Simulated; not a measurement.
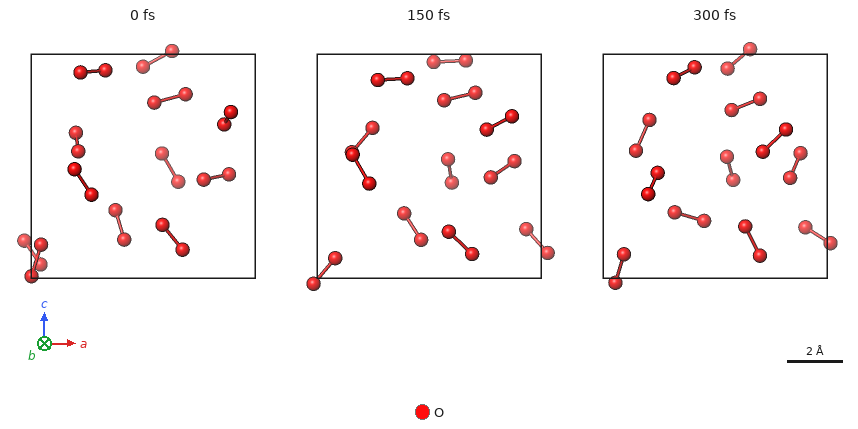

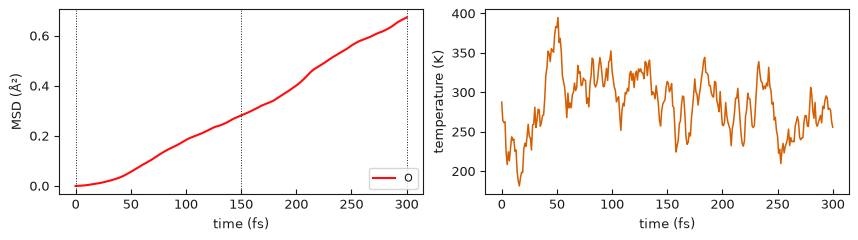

A Born-Oppenheimer molecular dynamics run of a periodic cell with 12 O2 at 1.131 g/cm³, 300 fs long. Frames and the history of the run. A ball-and-stick model of the simulation cell, seen along the b axis. Atoms that leave the cell re-enter on the other side.

The calculation used an electronic-structure code, DFT PBE-D3(BJ), scalar-relativistic, plane waves, PAW. Settings: plane-wave cutoff 420 eV; k-point mesh 1 × 1 × 1; Fermi-Dirac smearing 0.05 eV; spin collinear; Langevin thermostat (NVT); set temperature 300 K; time step 1 fs; friction 0.02 per fs.

Question: What do the frames and curves show?

Answer: Over the second half the temperature averages 276 K (spread ±29 K). The potential energy still changes at the end, so equilibrium isn't shown. The potential energy in the second half lies on average 22.2 meV per atom above the first frame. In the second half of the run the atoms are, in the root-mean-square, this far from where they began (common drift taken out): O 0.69 Å. The heavy atoms stay within a fraction of a molecule's size of their starting places; so short a run doesn't tell a liquid from a solid.

Limits of the set-up: the periodic images lie only 8.3 Å apart, so the values are limited by the cell's size.

The PBE-D3(BJ) dynamics run behind this (24 atoms in its input) took 7.7 min on 2 threads of AMD EPYC 9R45 (Zen 5), with a peak memory of 0.7 GiB. The command was `dft run input.yaml --threads 2 --pin off --max-ram 5120MiB --backend cpu --events-out ev --progress --plain --runs-dir out`. The host was shared, so the time is rough. The program was a development build.
